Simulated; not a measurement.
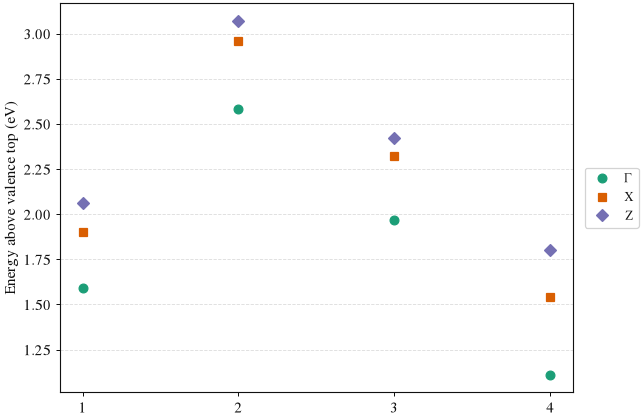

Lowest conduction level at each named k point, counted from the valence-band top at Γ, by several methods on one cell of chalcopyrite-type InGaP₂, space group I-42d (No. 122), 8 atoms in the primitive cell, relaxed with r2SCAN; a = 5.691 Å, c = 11.284 Å (tetragonal axes). All runs are without spin-orbit coupling and carry no moments. In reduced coordinates of the cell that was run, X is (0, 0, 0.5) and Z is (0.5, 0.5, −0.5).

> Which column is which method? They are r2SCAN, PBE, PBE0 and HSE06.

1 is r2SCAN; 2 is PBE0; 3 is HSE06; 4 is PBE.

```csv
method,program,Γ (eV),X (eV),Z (eV)
PBE,unnamed code,1.11,1.54,1.80
r2SCAN,unnamed code,1.59,1.90,2.06
HSE06,unnamed code,1.97,2.32,2.42
PBE0,unnamed code,2.58,2.96,3.07
```

> Does HSE06 shift these levels rigidly from PBE?

The shifts are +0.86 eV at Γ, +0.78 eV at X and +0.62 eV at Z, and at points that aren't plotted +0.86 eV (N), +0.82 eV (P), +0.69 eV (Σ) and +0.78 eV (Y): over the named points that both runs hold, a spread of 0.24 eV on a mean of 0.77 eV, so one shift describes them only roughly.

Settings. PBE: built-in PAW set, 6×6×6 k mesh, 420 eV cutoff, Fermi-Dirac smearing of 0.02 eV. r2SCAN: built-in PAW set, 6×6×6 k mesh, 500 eV cutoff, fixed occupations. HSE06: built-in PAW set, 4×4×4 k mesh, 420 eV cutoff, fixed occupations. PBE0: built-in PAW set, 4×4×4 k mesh, 420 eV cutoff, fixed occupations.

Spin-orbit coupling is left out, which matters for In. The cell was built by a generator and needn't be a form met in nature. r2SCAN, HSE06 and PBE0: the PAW data sets were made with another functional. LDA, GGA and most meta-GGA functionals understate gaps. HSE06 and PBE0: the k mesh is thin for exact exchange. In reduced coordinates of the cell that was run, N is (0, 0.5, 0), P is (0.25, 0.25, 0.25), Σ is (−0.314, 0.314, 0.314) and Y is (−0.127, 0.127, 0.5).

Wall-clock times with 8 atoms in the input: PBE band structure, 16 s; r2SCAN single point, 17 s; PBE0 single point, 3.3 min; HSE06 single point, 3.3 min. They ran on 4 threads of Arm Neoverse V1. Launch command: `dft run input.yaml --threads 4 --pin off --max-ram 6451MiB --backend cpu --events-out ev --progress --plain --runs-dir out`. This isn't a like-for-like benchmark. The hosts were shared, and the program was a development build.
